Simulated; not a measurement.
## Energy of Ir along an even scaling of the cell

System: Ir (Im-3m, 1 atom in the cell).
Method: DFT, BLYP, plane waves (420 eV) with PAW, scalar-relativistic, no spin polarisation.

The 5 runs differ only in the geometry, by an even scaling of the cell at fixed fractional positions.

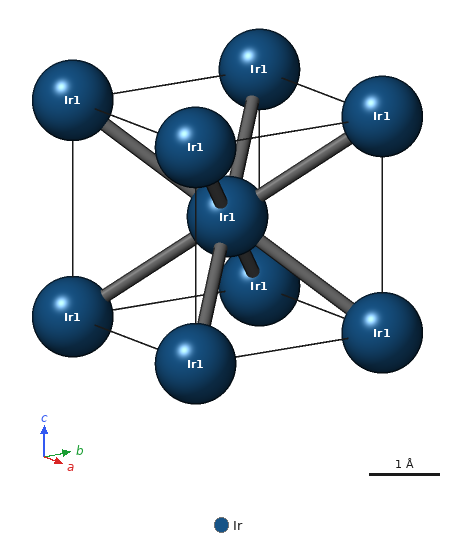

Figure 1. The structure of run 3 (ball-and-stick view of the cell 2 times as large as that of the calculation, set on its symmetry axes, seen at an oblique angle; atoms are numbered from 1 in the order of the input).

## Input of run 3
```yaml
crystal:
  lattice:
    - [-1.6041359637, 1.6041359637, 1.6041359637]
    - [1.6041359637, -1.6041359637, 1.6041359637]
    - [1.6041359637, 1.6041359637, -1.6041359637]
  atoms:
    - { symbol: Ir, position: [0.0, 0.0, 0.0] }
hamiltonian:
  xc: blyp
  pseudopotentials:
    kind: paw
    paw:
      Ir: "pseudopotentials/Ir.paw"
basis:
  ecutwfc: 420
  fft_grid_basis: typed
kpoints:
  mp_grid: { grid: [16, 16, 16], shift: [0, 0, 0] }
magnetization:
  spin_polarized: false
scf:
  occupations: { method: fermi_dirac, width: 0.1 }
  lower_state_search: "off"
output:
  stress: true
```

Run 4 differs from it as follows:
```diff
-    - [-1.6041359637, 1.6041359637, 1.6041359637]
-    - [1.6041359637, -1.6041359637, 1.6041359637]
-    - [1.6041359637, 1.6041359637, -1.6041359637]
+    - [-1.6244436381, 1.6244436381, 1.6244436381]
+    - [1.6244436381, -1.6244436381, 1.6244436381]
+    - [1.6244436381, 1.6244436381, -1.6244436381]
```

## Results, with one run withheld

| run | volume per atom (Å³) | free energy per atom, from the lowest run given (meV) | pressure (GPa) |
| --- | --- | --- | --- |
| 1 | 13.971 | 238.45 | 45.48 |
| 2 | 15.876 | 0.00 | 0.13 |
| 3 | 16.511 | 18.19 | −8.93 |
| 4 | 17.146 | ? | ? |
| 5 | 17.781 | 142.56 | −21.38 |

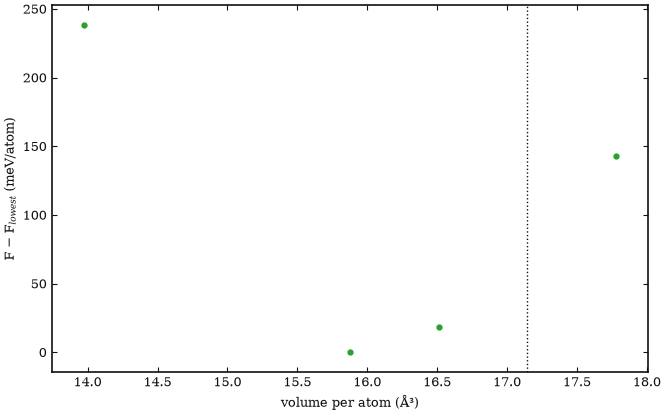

Figure 2. Free energy per atom of the runs given; the dotted line marks run 4.

Fit the runs given and predict run 4.

A quadratic polynomial in V^(−2/3) (the Birch–Murnaghan form), fitted to the 4 runs given, misses them by at most 1.36 meV per atom. With x = V^(−2/3) − 0.15793 Å⁻², it reads F = 0.98895 − 53.826 x + 1.1387e+06 x² (meV per atom). At run 4 it gives 66.10 meV per atom, and the run itself gives 68.10. The slope of the fit gives a pressure −dF/dV of −16.13 GPa there, and the run prints −15.96 GPa. The two needn't agree exactly: the fit is approximate, and the printed stress carries an error of its own. The fit has its minimum at 15.930 Å³ per atom, where V d²F/dV² gives 254 GPa: the bulk modulus at this level, since symmetry fixes the shape and the positions.

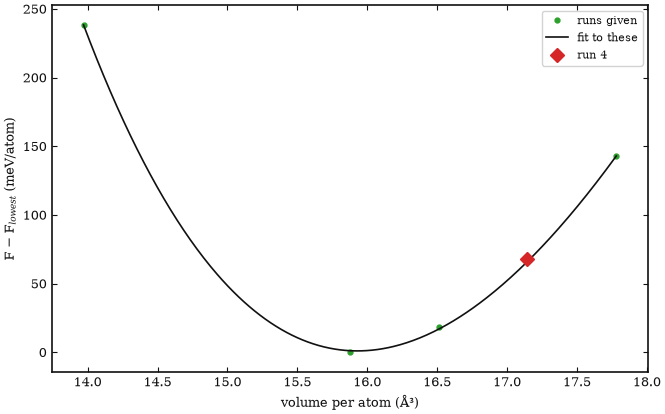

Figure 3. The fit and the withheld run.

## Output, shortened to warnings, some set-up lines, iterations and results (run 4)
```
Basis set: ecut = 420 eV, 321 PW (Γ), exchange–correlation on 40×40×40 points (8 copies of the dense FFT grid, shifted against one another)
Symmetry: 48 space group operations
k-points: 145 of 4096
Initial density: superposition of atomic densities (neutral atoms: chi_scale 0, normalization atom), corrected by the library's trained network
[...]
SCF iter   1: F=—  HF=-11960.136622 eV  |F-HF|=—  |Δ(HF+E_count)|=         —  Δρ=1.34e-2  dr2=3.25e-2  ethr=1.77e-3  ⟨swp⟩=4.9  Hψ=9886  notcnv=0
SCF iter   2: F=—  HF=-11960.128673 eV  |F-HF|=—  |Δ(HF+E_count)|=   7.95e-3  Δρ=4.89e-3  dr2=1.66e-3  ethr=1.91e-4  ⟨swp⟩=2.6  Hψ=4094  notcnv=0
SCF iter   3: F=—  HF=-11960.128544 eV  |F-HF|=—  |Δ(HF+E_count)|=   1.29e-4  Δρ=2.14e-3  dr2=2.73e-4  ethr=9.76e-6  ⟨swp⟩=2.6  Hψ=3016  notcnv=0
SCF iter   4: F=—  HF=-11960.128694 eV  |F-HF|=—  |Δ(HF+E_count)|=   1.50e-4  Δρ=3.97e-4  dr2=8.91e-6  ethr=1.61e-6  ⟨swp⟩=2.0  Hψ=2555  notcnv=0
SCF iter   5: F=—  HF=-11960.128705 eV  |F-HF|=—  |Δ(HF+E_count)|=   1.09e-5  Δρ=3.18e-5  dr2=4.93e-8  ethr=5.24e-8  ⟨swp⟩=2.6  Hψ=3085  notcnv=0
SCF iter   6: F=-11960.128705 eV  HF=-11960.128705 eV  |F-HF|=1.86e-10  |Δ(HF+E_count)|=   8.52e-8  Δρ=1.64e-6  dr2=1.01e-10  ethr=2.90e-10  ⟨swp⟩=2.1  Hψ=6410  notcnv=0
SCF 1 converged in 6 iterations: F = -11960.128705 eV  dr2 = 1.01e-10
SCF converged after 6 iterations
Free energy (F): -11960.128705 eV
Harris-Foulkes:  -11960.128705 eV  (|F-HF|=1.86e-10)
Internal energy: -11960.039669 eV  (E = F + TS)
E sigma→0 (E₀):  -11960.084187 eV
Entropy (-TS):   -0.089036 eV (-89.036 meV/atom)
Fermi energy:    20.445662 eV
--- Per-component energies (eV) ---
  E_band       = -153.852432
  E_kinetic    = 619.884665
  E_local      = -1289.992324  (includes V_loc(G=0)·N_el)
  E_nonlocal   = 72.376066
  E_hartree    = 483.200705
  E_xc         = -261.956109
  E_vxc        = -291.793873  (∫ρ·V_xc dr)
  E_paw        = -9252.957017  (= ΣΔE_a)
  E_vpaw       = -230.728474  (= ΣTr[D̂ρ^β])
  E_aug_tail   = 0.000041  (compensation charges beyond the density's cutoff)
  E_ewald      = -2330.745848
  E_core_change = 0.150151  (= ΣΔE_core)
  E_smearing   = -0.089036  (= −TS)
  E_closure    = -0.000000  (closes the sum)
  Σ components = -11960.128705   (vs F -11960.128705, Δ=0.00e0)
--- Stress (GPa, compression-positive) ---
      -15.956011       0.000000      -0.000000
        0.000000     -15.956011      -0.000000
        0.000000       0.000000     -15.956011
  P = ⅓ Tr σ = -15.9560 GPa (-159.560 kbar)
```

Notes: Spin–orbit coupling is left out, which matters for Ir.

Run times: 5 timed runs behind this (BLYP equation of state) needed 1 to 1.1 s of wall time each (median 1.1 s), on 2 threads of Arm Neoverse V1. The hosts were shared, and the program was a development build.
